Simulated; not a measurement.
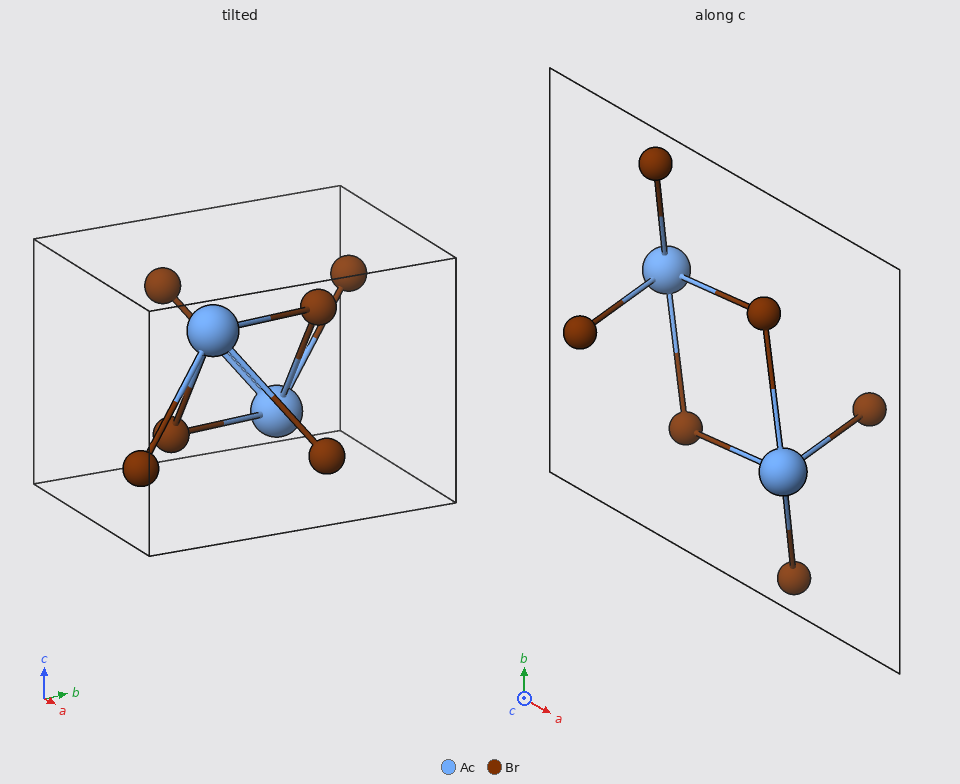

The image is a ball-and-stick drawing of a crystal, viewed slightly off an axis and along the c axis. The conventional unit cell is drawn as a box. Cell: a = 8.260 Å, b = 8.260 Å, c = 4.704 Å, α = 90.00°, β = 90.00°, γ = 120.00°.

The solid is AcBr₃. The lattice is primitive hexagonal and the space group P6_3/m (No. 176). The cell has 8 atoms, namely 2 Ac, 6 Br. Around each Ac lie nine Br at about 3.2 to 3.3 Å. Each Br has three Ac in a trigonal pyramidal arrangement at about 3.2 to 3.3 Å. The bonds build a three-dimensional framework.

Its origin is a structure type known for this compound. The geometry comes from a coarse first relaxation with DFT PBE, scalar-relativistic, plane waves, PAW.

Time and hardware: the PBE fixed-volume relaxation behind this (8 atoms in its input) took 12 s of wall time on 8 threads of Arm Neoverse V1. The host was shared, and the program was a development build.
